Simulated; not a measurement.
# GeSbTe$_{3}$: geometry relaxation (part 3 of 3)

Continued. System: GeSbTe$_{3}$ (disordered cell, 15 atoms in the cell). Method: DFT PBE, scalar-relativistic, plane waves, PAW; cutoff 420 eV, 2×2×2 k-mesh, Gaussian smearing of 0.1 eV. The run did not end well. It belongs to a series of runs on one base structure; here: atoms packed at random at 1.08 times the crystal's volume.

Geometry of the input (Å; fractional positions):
```
8.1807  0.0491  -0.0390
0.0491  7.9005  0.3599
-0.0390  0.3599  7.6018
Ge 0.7248  0.3540  0.6060
Ge 0.7781  0.1671  0.2719
Ge 0.6545  0.5514  0.8984
Sb 0.1033  0.6304  0.1984
Sb 0.2744  0.2708  0.2747
Sb 0.6054  0.8366  0.1013
Te 0.6687  0.1901  0.9466
Te 0.4014  0.6486  0.7274
Te 0.1075  0.3599  0.9717
Te 0.9888  0.3433  0.4526
Te 0.5374  0.5109  0.2715
Te 0.4613  0.0806  0.4992
Te 0.8954  0.8336  0.4218
Te 0.8851  0.7755  0.9133
Te 0.2835  0.9113  0.0926
```

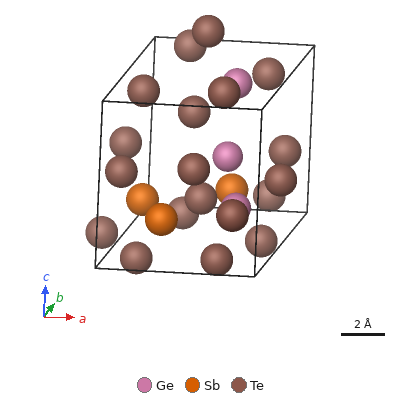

**Figure 1.** The geometry at step 13 of the log (spheres-only view of the cell of the calculation, seen slightly off an axis; bonded neighbours outside the cell are drawn too).

**Trajectory as extended XYZ, continued**
```
15
Lattice="8.1509 -0.2123 0.0433 -0.2038 8.6544 0.4921 0.0257 0.5170 7.7184" Properties=species:S:1:pos:R:3:forces:R:3 step=6 energy=-95156.45742 pressure_GPa=1.19 accepted=F
Ge    5.3431    3.3448    4.7548   -0.0075   0.0235  -0.1817
Ge    6.5322    1.2182    2.4765    0.3885   0.1084  -0.0826
Ge    5.1570    4.6953    7.5104    0.1139   0.0450   0.0007
Sb    0.4865    5.9055    1.6776    0.0736   0.0643   0.1449
Sb    2.3771    1.9451    1.9376    0.1454   0.2950   0.0686
Sb    4.7684    7.3998    1.6628   -0.0941  -0.1828  -0.0395
Te    5.5372    1.8202    7.5148    0.0504   0.1303   0.1047
Te    2.9485    5.6711    6.1740    2.2596   1.9230  -1.3713
Te    1.3270    4.0789    7.2185   -2.3249  -2.0757   1.3035
Te    8.0180    2.9650    3.9658   -0.0272  -0.0359  -0.0353
Te    4.1071    4.4451    2.3936   -0.2005  -0.0268   0.0220
Te    4.3945    0.7652    4.0341   -0.2985   0.0416   0.1622
Te    7.0582    7.2863    3.6787    0.2355  -0.0962   0.0708
Te    6.8621    6.9911    7.3627   -0.3522   0.0472   0.0371
Te    1.9774    8.2427    0.6987    0.0380  -0.2610  -0.2040
15
Lattice="8.1887 -0.1641 0.0345 -0.1569 8.5539 0.4731 0.0196 0.4947 7.7028" Properties=species:S:1:pos:R:3:forces:R:3 step=7 energy=-95156.73998 pressure_GPa=0.15
Ge    5.3973    3.3285    4.8014   -0.1444  -0.0637  -0.2316
Ge    6.5070    1.2362    2.4724    0.3008   0.1104  -0.0226
Ge    5.2104    4.7365    7.4368    0.0735  -0.1389   0.2555
Sb    0.5866    5.7351    1.6688    0.0049   0.2857   0.0453
Sb    2.3608    2.0293    1.9646    0.1025  -0.0298  -0.1324
Sb    4.8339    7.3147    1.6072    0.0066  -0.0042  -0.0149
Te    5.5336    1.8457    7.4869    0.0966   0.0495   0.1535
Te    3.0962    5.6804    6.0377   -0.1999  -0.1361   0.0371
Te    1.2130    3.8828    7.1952    0.1665   0.1685  -0.0745
Te    8.0536    2.9710    3.9739   -0.0269  -0.0999  -0.1051
Te    4.1768    4.4326    2.4215   -0.1776   0.0199  -0.1427
Te    4.3230    0.7624    4.0096    0.0303   0.0695   0.1929
Te    7.1805    7.2436    3.6332    0.1024  -0.1229   0.0408
Te    7.0115    6.9182    7.3110   -0.3692   0.1052   0.0955
Te    2.0300    8.1399    0.7059    0.0339  -0.2133  -0.0968
15
Lattice="8.1089 -0.1555 0.0764 -0.1479 8.6702 0.4917 0.0591 0.5179 7.6950" Properties=species:S:1:pos:R:3:forces:R:3 step=8 energy=-95156.97634 pressure_GPa=0.11
Ge    5.3211    3.3869    4.7779   -0.1459  -0.0295  -0.1687
Ge    6.5253    1.2381    2.5247    0.1644   0.0590   0.0888
Ge    5.2066    4.7878    7.5116    0.0286  -0.0083   0.1335
Sb    0.5821    5.8693    1.6667    0.0292   0.1585   0.0366
Sb    2.3939    2.0229    1.9094    0.1131   0.0817  -0.1013
Sb    4.8036    7.4474    1.6987   -0.0621   0.0000  -0.0064
Te    5.5493    1.9099    7.5635    0.0472   0.0125   0.1112
Te    3.1078    5.7317    6.0430   -0.0369  -0.1496   0.0155
Te    1.2273    3.9811    7.2034    0.0273   0.0606  -0.0414
Te    8.0067    3.0143    3.9801    0.0725  -0.1070  -0.1142
Te    4.0716    4.5329    2.4201   -0.1677   0.0058  -0.0381
Te    4.3195    0.8195    4.0743    0.0293   0.1030   0.1013
Te    7.1673    7.3443    3.7195    0.1190  -0.0660   0.0487
Te    6.8949    7.0682    7.3781   -0.2728   0.0588   0.0541
Te    2.0383    8.2195    0.6852    0.0550  -0.1795  -0.1197
15
Lattice="7.9599 -0.1145 0.1454 -0.1070 8.8456 0.5354 0.1254 0.5675 7.6914" Properties=species:S:1:pos:R:3:forces:R:3 step=9 energy=-95157.26194 pressure_GPa=0.10
Ge    5.2038    3.5082    4.7722   -0.0379   0.1217  -0.0367
Ge    6.5109    1.2678    2.6420    0.0544   0.0006   0.1254
Ge    5.2040    4.9181    7.6490    0.0796   0.1378   0.0054
Sb    0.6248    6.0548    1.6707   -0.0096   0.0704   0.0067
Sb    2.4472    2.0701    1.8155    0.1302   0.1794  -0.0225
Sb    4.7532    7.6680    1.8597   -0.1561   0.0240  -0.0331
Te    5.5468    2.0400    7.7031   -0.0449  -0.0177   0.0889
Te    3.1373    5.7808    6.0518    0.1468  -0.0218  -0.0398
Te    1.2333    4.1233    7.1972   -0.1703  -0.1121   0.0837
Te    7.9437    3.0871    4.0068    0.2007  -0.0961  -0.1421
Te    3.9190    4.7100    2.4625   -0.1777  -0.0569  -0.0130
Te    4.2794    0.9641    4.1784   -0.0558   0.0019   0.0308
Te    7.1744    7.5287    3.8607    0.0914  -0.0350   0.0603
Te    6.7406    7.3278    7.5014   -0.1482  -0.0424  -0.0190
Te    2.0630    8.3571    0.6615    0.0972  -0.1537  -0.0950
15
Lattice="7.7292 -0.0234 0.2229 -0.0180 9.0692 0.6060 0.2021 0.6441 7.7044" Properties=species:S:1:pos:R:3:forces:R:3 step=10 energy=-95157.52564 pressure_GPa=0.23
Ge    5.0900    3.7345    4.7881    0.1087   0.2154  -0.0610
Ge    6.4411    1.3264    2.8132   -0.0212  -0.0350   0.1818
Ge    5.2200    5.1501    7.8320    0.1276   0.2509  -0.1172
Sb    0.6672    6.3189    1.6628   -0.0385  -0.0671   0.0742
Sb    2.5325    2.1806    1.7182   -0.0405   0.2049   0.1903
Sb    4.6597    7.9864    2.0567   -0.1834  -0.1295  -0.0654
Te    5.4706    2.2456    7.9159    0.0112   0.0068  -0.0430
Te    3.1731    5.8640    6.1033    0.2067   0.0693  -0.0322
Te    1.2297    4.2975    7.2453   -0.2591  -0.1805   0.0910
Te    7.8941    3.1917    4.0050    0.2082  -0.0245  -0.1042
Te    3.7064    4.9198    2.5102    0.0221  -0.0957  -0.0097
Te    4.1907    1.1912    4.3329   -0.0876  -0.0674  -0.0260
Te    7.1562    7.7825    4.0623    0.0793  -0.0697   0.0293
Te    6.5370    7.6901    7.6304   -0.1159  -0.0599  -0.0279
Te    2.1318    8.5435    0.6306   -0.0176  -0.0180  -0.0800
15
Lattice="7.6555 0.0843 0.2045 0.0845 9.1597 0.6508 0.1904 0.6858 7.8156" Properties=species:S:1:pos:R:3:forces:R:3 step=11 energy=-95157.67068 pressure_GPa=-0.11
Ge    5.1790    3.9915    4.7455   -0.0804   0.1501   0.1116
Ge    6.4520    1.4361    2.9603   -0.1588  -0.2566  -0.1484
Ge    5.2805    5.2854    7.9610    0.0553  -0.0091  -0.1114
Sb    0.6847    6.4581    1.6666   -0.0248  -0.0962  -0.1039
Sb    2.5479    2.3502    1.8664   -0.0835  -0.0150  -0.1148
Sb    4.5843    8.0896    2.0449   -0.0636   0.3384  -0.1749
Te    5.4949    2.3620    8.1176   -0.0024  -0.1383   0.2328
Te    3.1789    5.8094    6.2017    0.2907   0.0560  -0.0290
Te    1.1950    4.3340    7.3954   -0.1853  -0.1646   0.1805
Te    7.9832    3.3395    4.0295    0.1843  -0.0402  -0.0357
Te    3.7080    5.0140    2.5076   -0.0022  -0.0435  -0.1348
Te    4.1961    1.4487    4.4837    0.0724   0.0749   0.0662
Te    7.1528    7.8826    4.1009   -0.0334   0.0880   0.0939
Te    6.4056    7.8789    7.7154   -0.0209   0.0237   0.0471
Te    2.1167    8.6386    0.5410    0.0525   0.0323   0.1209
15
Lattice="7.5793 0.1719 0.1844 0.1675 9.2159 0.6883 0.1760 0.7206 7.8933" Properties=species:S:1:pos:R:3:forces:R:3 step=12 energy=-95157.75277 pressure_GPa=-0.04
Ge    5.2399    4.2458    4.7019   -0.2369   0.0578   0.0462
Ge    6.4258    1.4703    3.0694   -0.1627  -0.2751  -0.1107
Ge    5.3721    5.3739    8.0218   -0.0253  -0.0132  -0.0639
Sb    0.6653    6.5266    1.6446   -0.0482  -0.0405   0.0522
Sb    2.5621    2.4430    1.9067   -0.0177  -0.1870  -0.1359
Sb    4.4870    8.2738    2.0225   -0.0143   0.1004   0.0469
Te    5.4923    2.4380    8.3139    0.1641  -0.1041   0.0582
Te    3.2062    5.7388    6.3027    0.2659   0.0925  -0.1445
Te    1.1543    4.3402    7.5222   -0.0567  -0.0798   0.1092
Te    8.0651    3.3948    4.0073   -0.1814   0.0438   0.1810
Te    3.7027    5.0765    2.4190    0.1324   0.0763   0.0285
Te    4.2139    1.7000    4.6390    0.1823   0.1622  -0.0024
Te    7.1178    7.9319    4.1638   -0.0129   0.0825  -0.0296
Te    6.2553    8.0616    7.7881    0.0958  -0.0022  -0.0355
Te    2.0716    8.7221    0.5205   -0.0843   0.0863   0.0002
15
Lattice="7.6326 0.1723 0.1218 0.1659 9.1423 0.6755 0.1178 0.7045 7.9113" Properties=species:S:1:pos:R:3:forces:R:3 step=13 energy=-95157.82906 pressure_GPa=-0.13
Ge    5.2420    4.3111    4.6512   -0.0742   0.0733  -0.0104
Ge    6.3965    1.3824    3.0407    0.0527  -0.0257  -0.0487
Ge    5.4118    5.3191    7.9385   -0.0014  -0.1142   0.0719
Sb    0.6069    6.4295    1.6518    0.0502   0.0321   0.0215
Sb    2.5562    2.3987    1.9161   -0.0516   0.0034   0.0241
Sb    4.4423    8.2411    1.9277    0.0179  -0.0546   0.0310
Te    5.5461    2.3578    8.2952   -0.0380   0.0624   0.0876
Te    3.2441    5.7239    6.2838   -0.0277  -0.0114  -0.1276
Te    1.1693    4.3006    7.5291    0.0012   0.0488   0.0117
Te    8.0582    3.3127    3.9963    0.0623  -0.0797  -0.1678
Te    3.7756    5.0393    2.3214    0.0250  -0.0099   0.0268
Te    4.2608    1.7647    4.6471   -0.0094   0.0174   0.0519
Te    7.0972    7.8145    4.1151   -0.0336   0.0177   0.0162
Te    6.2313    8.0070    7.7402    0.0562   0.0211  -0.0135
Te    1.9817    8.6662    0.5072   -0.0296   0.0193   0.0253
15
Lattice="7.6297 0.1359 0.0386 0.1268 9.1565 0.6448 0.0385 0.6811 7.8049" Properties=species:S:1:pos:R:3:forces:R:3 step=14 energy=-95157.84500 pressure_GPa=-0.01
Ge    5.2035    4.3500    4.5343   -0.0084  -0.0341  -0.0077
Ge    6.3604    1.2858    3.0077   -0.0271   0.0540  -0.0812
Ge    5.3229    5.2418    7.6995   -0.0904   0.0918  -0.0036
Sb    0.6068    6.4043    1.6932   -0.0616   0.0167  -0.0764
Sb    2.5173    2.3693    1.8190   -0.0225   0.0172  -0.0454
Sb    4.4017    8.1639    1.8575    0.0422   0.0688   0.0183
Te    5.4463    2.2971    8.2100   -0.0162  -0.1289   0.0193
Te    3.1386    5.7315    6.0308    0.0512  -0.0064   0.0916
Te    1.0810    4.3566    7.3554    0.0054   0.0078   0.0588
Te    7.9626    3.3659    3.6768    0.1132  -0.0542   0.0085
Te    3.7889    5.0003    2.2092   -0.0301   0.0349  -0.0907
Te    4.2223    1.7923    4.5831   -0.0043  -0.0141   0.0593
Te    6.9812    7.7000    4.0526    0.0398   0.0269   0.0301
Te    6.1574    7.9491    7.5761   -0.0050  -0.0361  -0.0106
Te    1.9070    8.6831    0.5171    0.0140  -0.0444   0.0297
15
Lattice="7.6444 0.1590 0.0614 0.1504 9.1440 0.6565 0.0608 0.6906 7.8265" Properties=species:S:1:pos:R:3:forces:R:3 step=15 energy=-95157.86353 pressure_GPa=0.03
Ge    5.2231    4.3483    4.5437   -0.0228   0.0028   0.0184
Ge    6.3737    1.3332    2.9971   -0.0136  -0.0137  -0.0006
Ge    5.3468    5.2676    7.7606    0.0083   0.0004  -0.0057
Sb    0.6017    6.4136    1.6884    0.0085  -0.0088  -0.0318
Sb    2.5437    2.3771    1.8346   -0.0230  -0.0218  -0.0327
Sb    4.4408    8.1802    1.8937    0.0086  -0.0153   0.0180
Te    5.4732    2.2999    8.2133    0.0241   0.0311   0.0071
Te    3.1858    5.7381    6.0930    0.0109  -0.0136  -0.0051
Te    1.1163    4.3681    7.4123   -0.0081   0.0102   0.0004
Te    8.0302    3.3335    3.7529    0.0074  -0.0155   0.0040
Te    3.7828    5.0228    2.2230   -0.0142  -0.0171   0.0232
Te    4.2500    1.7924    4.6163    0.0249   0.0203  -0.0170
Te    7.0548    7.7597    4.0891   -0.0038   0.0396  -0.0025
Te    6.1956    7.9624    7.6129   -0.0038   0.0004   0.0122
Te    1.9489    8.6671    0.5356   -0.0035   0.0007   0.0121
15
Lattice="7.6444 0.1590 0.0614 0.1504 9.1440 0.6565 0.0608 0.6906 7.8265" Properties=species:S:1:pos:R:3:forces:R:3 step=16 energy=-95157.92849 pressure_GPa=0.25
Ge    5.2231    4.3483    4.5437   -0.0237   0.0007   0.0184
Ge    6.3737    1.3332    2.9971   -0.0125  -0.0140  -0.0002
Ge    5.3468    5.2676    7.7606    0.0082   0.0043  -0.0053
Sb    0.6017    6.4136    1.6884    0.0083  -0.0074  -0.0317
Sb    2.5437    2.3771    1.8346   -0.0241  -0.0209  -0.0324
Sb    4.4408    8.1802    1.8937    0.0086  -0.0156   0.0171
Te    5.4732    2.2999    8.2133    0.0242   0.0295   0.0073
Te    3.1858    5.7381    6.0930    0.0108  -0.0139  -0.0051
Te    1.1163    4.3681    7.4123   -0.0078   0.0102   0.0007
Te    8.0302    3.3335    3.7529    0.0069  -0.0165   0.0034
Te    3.7828    5.0228    2.2230   -0.0135  -0.0178   0.0228
Te    4.2500    1.7924    4.6163    0.0261   0.0231  -0.0172
Te    7.0548    7.7597    4.0891   -0.0037   0.0403  -0.0028
Te    6.1956    7.9624    7.6129   -0.0042  -0.0015   0.0126
Te    1.9489    8.6671    0.5356   -0.0036  -0.0003   0.0123
15
Lattice="7.7083 0.0781 0.0841 0.0725 9.4480 0.8185 0.0771 0.8593 7.8558" Properties=species:S:1:pos:R:3:forces:R:3 step=17 energy=-95157.92583 pressure_GPa=-0.24
Ge    5.2271    4.3929    4.5604    0.0420   0.0953   0.1100
Ge    6.3877    1.3776    3.0413    0.0293   0.0159   0.0740
Ge    5.4342    5.5318    7.9905   -0.0738  -0.0078   0.0103
Sb    0.4959    6.8111    1.8078    0.0404  -0.0589   0.0457
Sb    2.5448    2.4386    1.8936   -0.1307   0.2096   0.0353
Sb    4.4052    8.4158    1.9972    0.0032   0.0253   0.1300
Te    5.4863    2.4852    8.3260    0.0837  -0.0639  -0.1074
Te    3.3351    5.8674    6.2039    0.0423  -0.0987   0.0269
Te    1.1343    4.7200    7.5700    0.0436   0.0847  -0.0077
Te    8.0886    3.3046    3.8548   -0.0180  -0.0803  -0.0753
Te    3.7261    5.1538    2.3202   -0.0460  -0.2051  -0.0362
Te    4.2743    1.8496    4.6686   -0.0581  -0.0015  -0.0488
Te    7.0171    8.1259    4.2163    0.0032  -0.0471  -0.0762
Te    6.1695    8.2766    7.7832    0.0412   0.1214  -0.0741
Te    1.9199    8.9940    0.6551   -0.0022   0.0109  -0.0066
15
Lattice="7.6921 0.1317 0.0713 0.1241 9.3694 0.8032 0.0678 0.8404 7.8631" Properties=species:S:1:pos:R:3:forces:R:3 step=18 energy=-95157.96283 pressure_GPa=-0.11
Ge    5.2565    4.4526    4.5932   -0.0054  -0.0519  -0.0379
Ge    6.3740    1.3717    3.0309   -0.0008   0.0394   0.0053
Ge    5.4258    5.5186    7.9722    0.0174  -0.0249   0.0370
Sb    0.5620    6.6902    1.7908    0.0161  -0.0038  -0.0209
Sb    2.5215    2.4641    1.8594   -0.0407   0.0095   0.0330
Sb    4.4395    8.3766    2.0175    0.0327  -0.0253   0.0049
Te    5.4941    2.4651    8.3003    0.0503  -0.0029   0.0016
Te    3.3270    5.8527    6.2086    0.0343   0.0317  -0.0297
Te    1.1162    4.7180    7.5431   -0.0354   0.0268   0.0149
Te    8.0713    3.3135    3.8199   -0.0210  -0.0151  -0.0187
Te    3.7479    5.1132    2.3163    0.0248   0.0513  -0.0059
Te    4.2616    1.9129    4.6445   -0.0069  -0.0505   0.0041
Te    7.0705    8.0396    4.1922   -0.0238   0.0063   0.0135
Te    6.1966    8.2681    7.7786   -0.0215   0.0197   0.0177
Te    1.9597    8.9069    0.6564   -0.0201  -0.0105  -0.0189
15
Lattice="7.6885 0.1361 0.0089 0.1265 9.3368 0.9559 0.0091 0.9866 7.8533" Properties=species:S:1:pos:R:3:forces:R:3 step=19 energy=-95157.98122 pressure_GPa=-0.02
Ge    5.1998    4.3945    4.6158   -0.0137   0.0097   0.0178
Ge    6.3164    1.4049    3.0262   -0.0349  -0.0763  -0.0935
Ge    5.4185    5.6327    8.0473   -0.0091   0.0350   0.0345
Sb    0.5676    6.7057    1.9216    0.0385  -0.0107  -0.1346
Sb    2.4219    2.5555    1.8613    0.0067  -0.1511  -0.1158
Sb    4.4927    8.3005    2.1246   -0.1194   0.2217   0.0164
Te    5.4454    2.6346    8.2854    0.0121  -0.0971   0.1170
Te    3.3776    5.9331    6.2147    0.0551  -0.0063  -0.0135
Te    1.0282    5.0602    7.5584   -0.0228  -0.0086   0.0332
Te    7.9938    3.3772    3.7588    0.0284   0.0341   0.0722
Te    3.7493    5.1532    2.3487   -0.0010  -0.0365   0.0078
Te    4.1614    1.8754    4.6135   -0.0090  -0.0081  -0.0316
Te    7.0544    8.0441    4.2805   -0.0028   0.0598   0.0467
Te    6.1451    8.4163    7.8381    0.0605   0.0591  -0.0073
Te    1.9910    8.8871    0.7706    0.0114  -0.0247   0.0507
15
Lattice="7.6996 0.1438 -0.0084 0.1337 9.3374 1.0468 -0.0073 1.0753 7.8285" Properties=species:S:1:pos:R:3:forces:R:3 step=20 energy=-95158.01045 pressure_GPa=-0.08
Ge    5.1962    4.3646    4.6237   -0.0335   0.0725   0.0495
Ge    6.3100    1.4228    3.0171   -0.0056  -0.1073  -0.0449
Ge    5.4526    5.7543    8.1161   -0.0070   0.0296  -0.0169
Sb    0.5706    6.7459    1.9643    0.0115  -0.0425  -0.1004
Sb    2.3841    2.5584    1.8406    0.0054  -0.0574  -0.1135
Sb    4.4843    8.3428    2.2142   -0.0904   0.0960   0.0418
Te    5.4556    2.7411    8.2697    0.0026   0.0007   0.0840
Te    3.4579    5.9832    6.2261    0.0263  -0.0734  -0.0024
Te    1.0107    5.2399    7.5573    0.0211   0.0086   0.0111
Te    8.0054    3.3721    3.7635    0.0066   0.0071   0.0491
Te    3.7324    5.1593    2.3854    0.0241   0.0010  -0.0018
Te    4.1305    1.8578    4.5821   -0.0168  -0.0276  -0.0399
Te    7.0729    8.0813    4.3305   -0.0136   0.0899   0.0701
Te    6.1260    8.5777    7.8879    0.0332  -0.0300   0.0014
Te    1.9947    8.9211    0.8318    0.0361   0.0327   0.0129
```

**Outcome**

| quantity | value |
| --- | --- |
| outcome | stopped at the time limit |
| hardware | 2 threads of Intel Xeon @ 2.50GHz (Skylake/Cascade Lake), 189 GiB of memory available, shared host |
| wall time | 15 min (CPU time 28 min) |
| peak memory | 1.2 GiB |

**Diagnosis**

The run was cut off by its time limit, so the output is incomplete.
